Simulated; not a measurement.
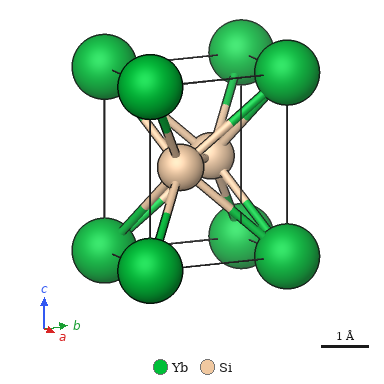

The crystal in a ball-and-stick representation, seen slightly off an axis. The parallelepiped is the conventional unit cell.

YbSi₂, AlB₂ type, space group P6/mmm (No. 191), a = 4.045 Å, b = 4.045 Å, c = 3.936 Å, α = 90.00°, β = 90.00°, γ = 120.00°. The cell started as a structure type known for this compound. Earlier steps of the study, as a rule a relaxation of our own, may have changed the cell and positions, so they can lie some per cent off the listed ones. The program was used for an electronic-structure calculation on it.

This one geometry was computed with an electronic-structure code (DFT, plane waves, PAW) at five levels of theory: PBE with spin-orbit coupling, PBE, LDA, PBEsol and r2SCAN.

Which level gives the highest pressure at this volume, and what does that say about its equilibrium volume?

Highest: PBE with spin-orbit coupling (-0.3 GPa) and PBE (0.0 GPa), which points to the largest equilibrium volume. Lowest, with the smallest volume: LDA (-5.6 GPa). Levels within 0.5 GPa of each other can't be told apart.

How does the band gap change with the level of theory?

All levels give a metal.

Collect the results in a table.

| level | cutoff (eV) | k-mesh of the run's cell | gap (eV) | pressure (GPa) |
| --- | --- | --- | --- | --- |
| PBE with spin-orbit coupling | 420 | 10×10×8 | metal | -0.3 |
| PBE | 420 | 10×10×8 | metal | 0.0 |
| LDA | 420 | 10×10×8 | metal | -5.6 |
| PBEsol | 420 | 10×10×8 | metal | -3.2 |
| r2SCAN | 500 | 10×10×8 | metal | -1.3 |

Gaps are taken on the k-mesh, the band path or extra points of each run.

Wall-clock times with 3 atoms in the input: LDA single point, 2.6 s; PBEsol single point, 2.6 s; r2SCAN single point, 8.2 s; PBE single point, 16 s; PBE single point with spin-orbit coupling, 26 s. They ran on 2 threads of Arm Neoverse V2. Launch command: `dft run input.yaml --threads 2 --pin off --max-ram 2662MiB --backend cpu --events-out ev --progress --plain --runs-dir out`. The times give a sense of scale, and aren't a controlled comparison. The hosts were shared with other jobs. The program was a development build.
